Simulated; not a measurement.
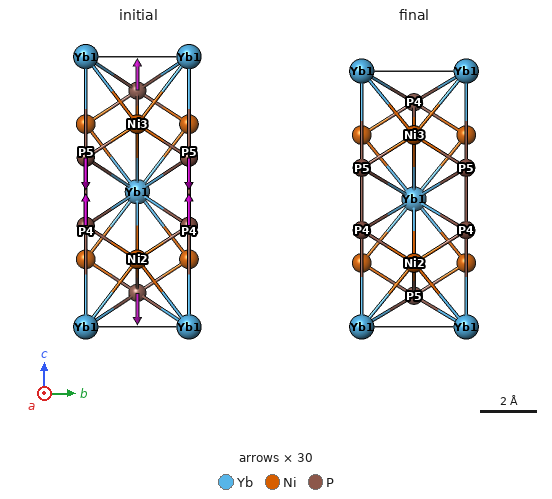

The structure of crystalline YbNi₂P₂ (a generated structure, set up in I4/mmm) before (left) and after (right) a relaxation, at one scale. The purple arrows give the displacements (the part carried along by the change of the cell is left out), 30 times their true length.

The picture is a ball-and-stick view of the conventional cell (2 times the calculation's cell), seen along the a axis. Lengths and directions refer to the drawn axes.

These are results of DFT PBEsol, scalar-relativistic, plane waves, PAW, not measurements. (plane-wave cutoff 420 eV; k-point mesh 12 × 12 × 12; occupations gaussian; smearing width 0.05 eV; no spin polarisation; cell and atoms relaxed; force threshold 0.005 eV/Å; at most 80 steps)

**What changed between the two?**

Over 5 accepted moves (6 points after the start) the energy falls by 28.4 meV per atom. Largest force component: 0.54 eV/Å at the start, 0.00089 eV/Å at the end. Pressure: −2.63 GPa at the start and 0.00 GPa at the end. At 1 point the geometry stayed and the basis and grid were re-selected for the new cell (energy shift of 0.1 meV per atom at most each time). The largest moves relative to the cell, 0.040 Å, are those of P4 and P5. P5 goes along −c. Ni and Yb stay in place. The drawn cell changes as follows: a = b 3.753 → 3.799 Å (+1.2 %), c 9.827 → 9.300 Å (−5.4 %); the volume changes by −3.0 %. Near-neighbour distances that change, for instance: P4–P5 2.477 → 2.264 Å, Yb1–P4 3.675 → 3.518 Å, Yb1–Ni2 3.091 → 3.002 Å, Yb1–P4 (another image) 2.928 → 2.915 Å. The space group stays I4/mmm (No. 139). The run took 40 s on 8 threads of Arm Neoverse V2, with other jobs on the host, peak memory 0.8 GiB.

Limits of the set-up: an element that often carries a moment was run without spin polarisation; 4f states are treated without a Hubbard U.
